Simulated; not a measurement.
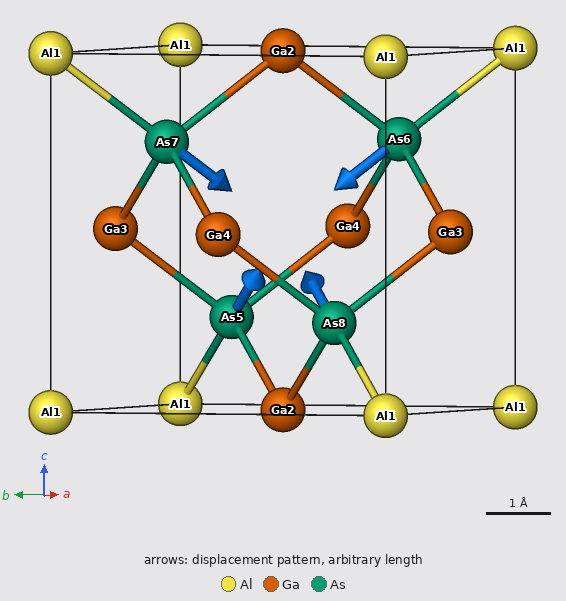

One vibrational mode of a crystal of AlGa$_{3}$As$_{4}$ (a generated structure) at the zone centre. The blue arrows are the displacements of the atoms (eigenvector over the root of the mass), of arbitrary overall length and sign. The picture is a ball-and-stick view of the cell of the calculation, seen from a free direction.

Level of theory: DFT PBEsol, scalar-relativistic, plane waves, PAW. Settings: plane-wave cutoff 420 eV; k-point mesh 6 × 6 × 6; occupations fixed; no spin polarisation.

Frequencies are those without the non-analytic (LO–TO) term.

> What mode is this, and where does it lie in the spectrum?

This is the A₁ mode at 218 cm⁻¹, optical level 4 of 8, counted from below, Raman-active by symmetry. The Al and Ga atoms stay at rest; atoms of one kind move against one another, with no net shift of their sublattice; it stretches short Al–As bonds (2.45 Å).

Time and hardware: the PBEsol phonon run behind this took 5.3 min on 4 threads of Arm Neoverse V2, with a peak memory of 5.1 GiB. The host was shared, and the program was a development build.
